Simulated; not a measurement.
System: Ir.

Input file:

```
crystal:
  lattice:
    - [2.5725744361, 0.0, 0.0]
    - [0.0, 2.5725744361, 0.0]
    - [0.0, 0.0, 2.5725744361]
  atoms:
    - { symbol: Ir, position: [0.0, 0.0, 0.0] }
hamiltonian:
  xc: pbe
  pseudopotentials:
    kind: paw
    paw:
      Ir: "pseudopotentials/Ir.paw"
basis:
  ecutwfc: 420
  fft_grid_basis: typed
kpoints:
  mp_grid: { grid: [6, 6, 6], shift: [0, 0, 0] }
magnetization:
  spin_polarized: false
scf:
  occupations: { method: fermi_dirac, width: 0.1 }
output:
  write_density: true
  write_potential: true
  elf: true
  volumetric_format: npy
```

Launched as:

```sh
dft run input.yaml --threads 4 --pin off --max-ram 8192MiB --backend cpu --events-out ev --progress --plain --runs-dir out
```

Below, planes, directions and counts refer to the conventional cell (a = 2.57 Å, b = 2.57 Å, c = 2.57 Å, α = 90.00°, β = 90.00°, γ = 90.00°).

Space group Pm-3m; set up as Ir, simple cubic; a generated structure, not necessarily the stable one; computed without spin polarisation.

Computed with DFT, PBE, plane waves (420 eV) with PAW, scalar-relativistic.

**What will maps of the valence pseudo-density and electron localisation function show?**

Ir–Ir (2.57 Å): ρ is about 0.55 e/Å³ halfway; the ELF is about 0.35 at the midpoint.

**Metal or insulator at this level of theory?**

It has no gap at the Fermi level at this level of theory.

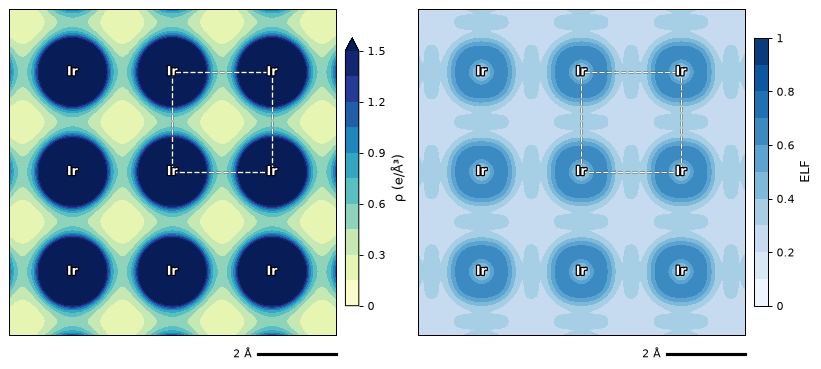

Computed valence pseudo-density and electron localisation function on the (001) plane of the conventional cell, in this order. 

The density is the valence pseudo-density of a PAW calculation; it isn't the true density close to the nuclei.

Run time: the run behind this took 0.27 s of wall time on 4 threads of Arm Neoverse V1, with a peak memory of 0.25 GiB. The host was shared, so the time is rough. The program was a development build.
